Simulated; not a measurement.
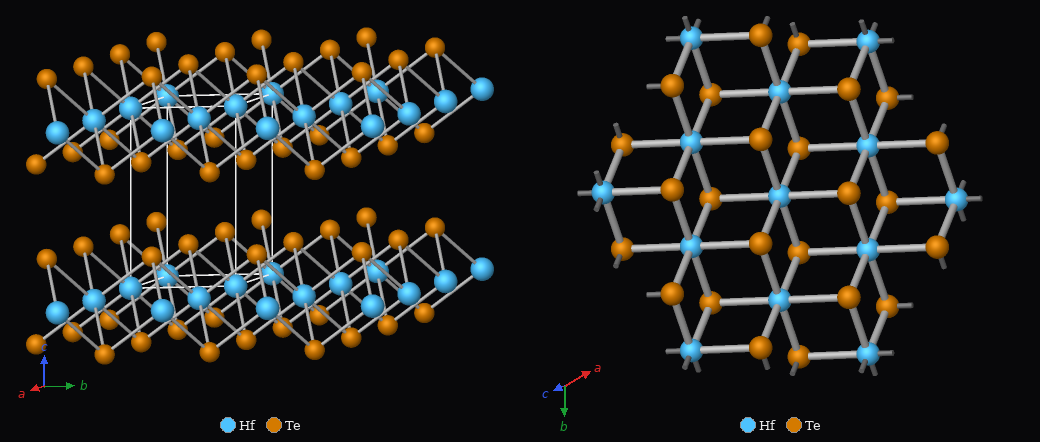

Left: the structure. Right: its underlying net. Nodes are coloured by element. One layer is drawn. Edges to nodes outside the piece are drawn as stubs.

System HfTe₂ (space group P-3m1, No. 164); source of the atomic positions: the end point of a relaxation with DFT, r2SCAN+rVV10, plane waves, PAW; the starting structure was generated, so it need not be a known form of this composition.

Bonds are taken as Hf–Te below 3.2 Å. Simplification: prune 0- and 1-connected atoms, fold 2-connected ones into links.

The result is a binodal (3,6)-connected, two-periodic (layers) net: Te is a 3-connected node; Hf is a 6-connected node, in the ratio 2:1. It is the kgd net, known from the layers of CdI2 (1T type). The layers lie parallel to (001).

```csv
node,links,point symbol,coordination sequence
Te,3,4³,3 12 9 24 15 36
Hf,6,4⁶·6⁶·8³,6 6 18 12 30 18
```

Timing: the r2SCAN+rVV10 relaxation behind this (3 atoms in its input) took 81 s of wall time on 2 threads (processor not recorded). The program was a development build.
